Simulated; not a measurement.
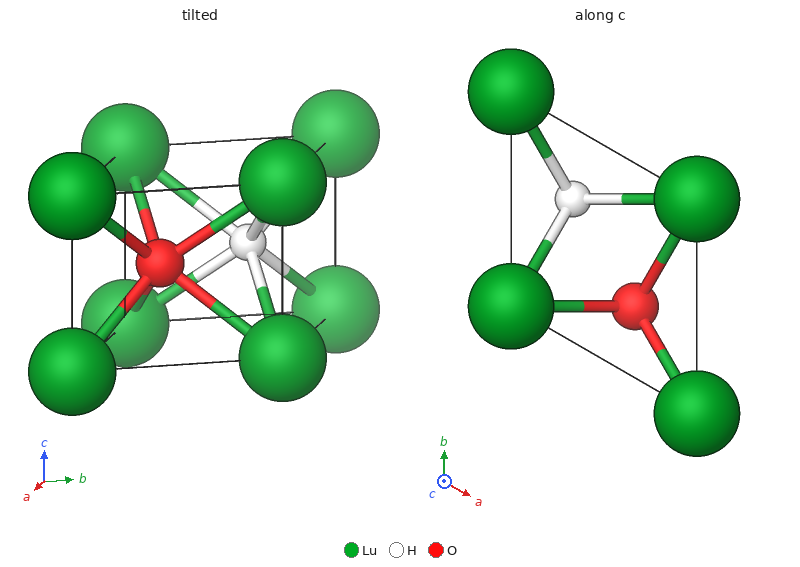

Ball-and-stick representation of a periodic structure, projected slightly off an axis and along the c axis. The conventional unit cell is outlined; an atom on or near a face, edge or corner is repeated at each equivalent position. Cell: a = 3.50 Å, b = 3.50 Å, c = 2.88 Å, α = 90.00°, β = 90.00°, γ = 120.00°.

Its origin is a structure type filled with these elements by a generator (whether the compound takes this form wasn't checked). Earlier steps of the study may have refined or changed the cell and positions. It was run through an electronic-structure code as a DFT input.

Q: Notes on the structure:

A: The structure is one of LuHO. The symmetry is that of P-6m2 (No. 187), on a primitive hexagonal lattice. Atoms per cell: 3 (1 Lu, 1 H, 1 O). Lu is linked to six H and six O (about 2.5 Å to H, 2.5 Å to O). The neighbours of H are six Lu in a distorted trigonal prismatic arrangement at about 2.5 Å. O is coordinated by six Lu in a distorted trigonal prismatic arrangement at about 2.5 Å. The bonds build a three-dimensional framework.

Computational set-up: DFT PBE, scalar-relativistic, plane waves, PAW, a 420 eV plane-wave basis, an 18×18×16 sampling of the Brillouin zone, Gaussian smearing of 0.1 eV, no spin polarisation.

Q: Does it come out as a metal, or with a gap?

A: No gap: in this calculation bands cross the Fermi level.

Q: State the Bader charges by element.

A: Lu +1.83 e; H -0.49 e; O -1.34 e.

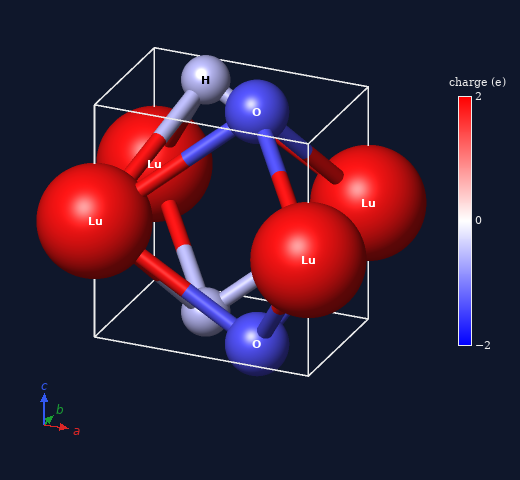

The atoms coloured by those charges. The run's cell of 3 atoms is drawn, so axes and origin can differ from the first picture.

Q: Has the structure come to rest?

A: Yes. All forces vanish to within 0.01 eV/Å. The pressure is 0.0 GPa, close to zero.

The PBE single point behind this (3 atoms in its input) took 81 s (wall time) on one thread of Arm Neoverse V1, with a peak memory of 0.51 GiB. Launch command: `dft run input.yaml --threads 1 --pin off --max-ram 2048MiB --backend cpu --events-out ev --progress --plain --runs-dir out`. The host was shared, and the program was a development build.
